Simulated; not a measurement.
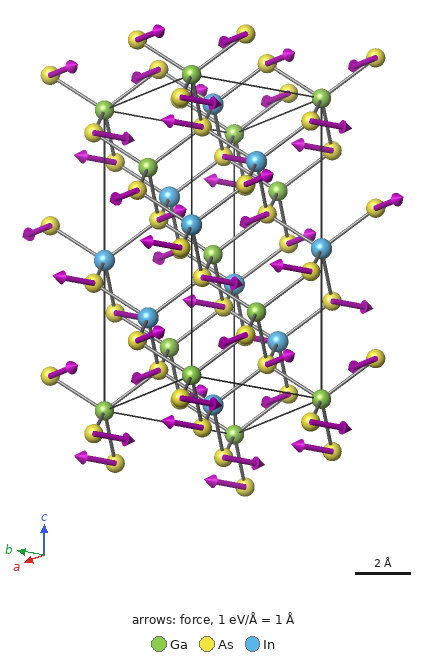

Starting geometry of a crystal of InGaAs2 (a generated structure, set up in I-42d) with the computed forces as purple arrows. The picture is a ball-and-stick view of the conventional cell (2 times the calculation's cell), seen from a free direction. Lengths and directions refer to the drawn axes.

These are results of an electronic-structure code, DFT, PBE, plane waves, PAW, not measurements. Settings: plane-wave cutoff 420 eV; k-point mesh 6 × 6 × 6; occupations fermi dirac; smearing width 0.02 eV; no spin polarisation; cell and atoms relaxed; force threshold 0.005 eV/Å.

> What follows when this structure is relaxed?

It isn't relaxed: the largest force vector, on As atoms, is 1.82 eV/Å. The atoms end up moving mostly along the starting forces (cosine between the two patterns 1.00). The largest moves relative to the cell, 0.15 Å, are those of As atoms. In and Ga stay in place. The volume changes by +13.4 %, with a = b 5.717 → 5.976 Å (+4.5 %), c 11.433 → 11.868 Å (+3.8 %). Some distances before and after: As–In 2.475 → 2.670 Å, As–Ga 2.475 → 2.499 Å. Bond angles that change, for instance: In–As–In 109.5° → 104.1°, Ga–As–Ga 109.5° → 114.8°, As–In–As 109.5° → 112.5°. The space group stays I-42d (No. 122). Over 4 accepted moves (5 points after the start) the energy falls by 148 meV per atom. Largest force component: 1.8 eV/Å at the start, 0.00056 eV/Å at the end. Pressure: 10.44 GPa at the start and 0.01 GPa at the end. The SCF was repeated once at an unchanged geometry on a basis and grid sized afresh for the cell, which shifted the energy by 0.7 meV per atom at most.

Time and hardware: the PBE relaxation behind this (8 atoms in its input) took 66 s (wall time) on 2 threads of AMD EPYC 7R13 (Zen 3), with a peak memory of 0.94 GiB. Launch command: `dft run input.yaml --threads 2 --pin off --max-ram 20275MiB --backend cpu --events-out ev --progress --plain --runs-dir out`. The host was shared with other jobs. The program was a development build.
